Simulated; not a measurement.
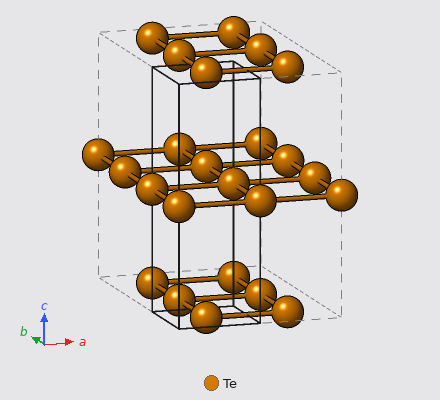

The structure; the drawing may span several cells.

Structure (in its standard cell), the end point of a relaxation with DFT PBE, scalar-relativistic, plane waves, PAW; the starting structure was generated, so it need not be a known form of this composition:

```cif
data_structure
_symmetry_space_group_name_H-M 'I4/mmm'
_symmetry_Int_Tables_number 139
_cell_length_a 3.0137
_cell_length_b 3.0137
_cell_length_c 8.8100
_cell_angle_alpha 90.000
_cell_angle_beta 90.000
_cell_angle_gamma 90.000
_cell_volume 80.02
loop_
_atom_site_label
_atom_site_type_symbol
_atom_site_symmetry_multiplicity
_atom_site_Wyckoff_symbol
_atom_site_fract_x
_atom_site_fract_y
_atom_site_fract_z
_atom_site_occupancy
Te1 Te 2 b 0.50000 0.50000 0.00000 1
```

**Predict the [210] zone-axis pattern (200 kV, kinematic, B = 0.8 Å²).**

The spots form a centred rectangular net whose two shortest vectors correspond to d = 4.41 Å and 1.33 Å, 81.3° apart. They are 0 0 2 and 1 -2 1. The pattern has symmetry 2mm. The lattice centring (I) removes all reflections that break h + k + l = 2n.

Strongest reflections with d > 0.80 Å, one of each family (|F|² from tabulated Gaussian fits of the electron scattering factors, times a small damping for the curvature of the Ewald sphere):

| hkl | d (Å) | I (strongest = 100) |
| --- | --- | --- |
| 0 0 2 | 4.405 | 100 |
| 0 0 4 | 2.203 | 38 |
| 0 0 6 | 1.468 | 15 |
| 1 -2 1 | 1.332 | 12 |
| 1 -2 3 | 1.225 | 9 |
| 0 0 8 | 1.101 | 7 |

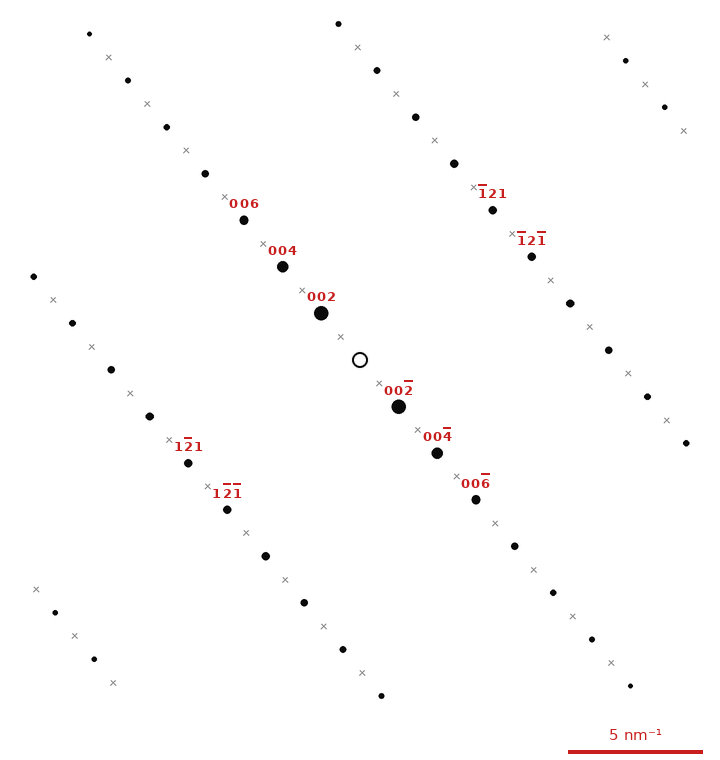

Calculated pattern, seen from the source side with [210] pointing towards the source; crosses mark the places of extinct reflections.

Timing: the PBE cell relaxation behind this took 2.2 min (wall time) on one thread (processor not recorded). The program was a development build.
